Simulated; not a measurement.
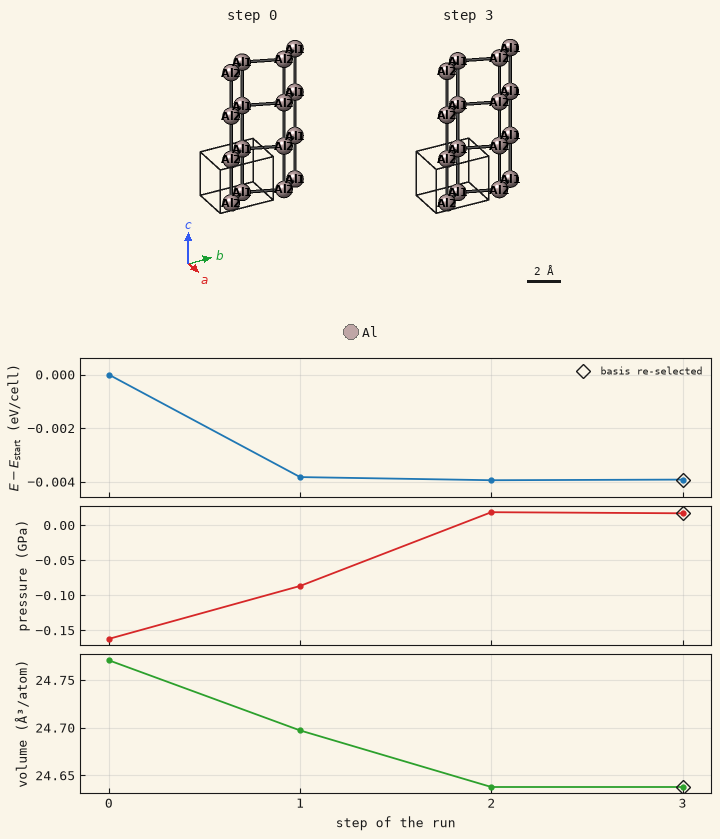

First and last geometry of a relaxation of a crystal of Al (a generated structure, set up in P6/mmm), with the history of the run. A ball-and-stick model of the cell of the calculation, repeated 1 × 2 × 3 with one cell outlined, seen slightly off an axis.

Level of theory: DFT PBE, scalar-relativistic, plane waves, PAW. Set-up: plane-wave cutoff 420 eV; k-point mesh 15 × 15 × 20; occupations gaussian; smearing width 0.1 eV; no spin polarisation; cell and atoms relaxed; force threshold 0.01 eV/Å; at most 80 steps.

**Read the history and describe the run.**

It converged. Over 2 accepted moves (3 points after the start) the energy falls by 3.9 meV per cell of the calculation. All forces vanish by symmetry, so only the cell relaxes. Pressure: −0.16 GPa at the start and 0.02 GPa at the end. At 1 point the geometry stayed and the basis and grid were re-selected for the new cell (energy shift of less than 0.05 meV per cell of the calculation at most each time). No atom moves by more than 0.005 Å relative to the cell. Cell: a = b 4.580 → 4.545 Å (−0.8 %), c 2.727 → 2.754 Å (+1.0 %). Volume −0.5 %. Among the contacts that change: Al1–Al1 2.727 → 2.754 Å, Al1–Al2 2.644 → 2.624 Å. The space group stays P6/mmm (No. 191). Cost: 14 s on 1 thread of Intel(R) Xeon(R) 6975P-C (Granite Rapids), on a shared host, peak memory 0.48 GiB.
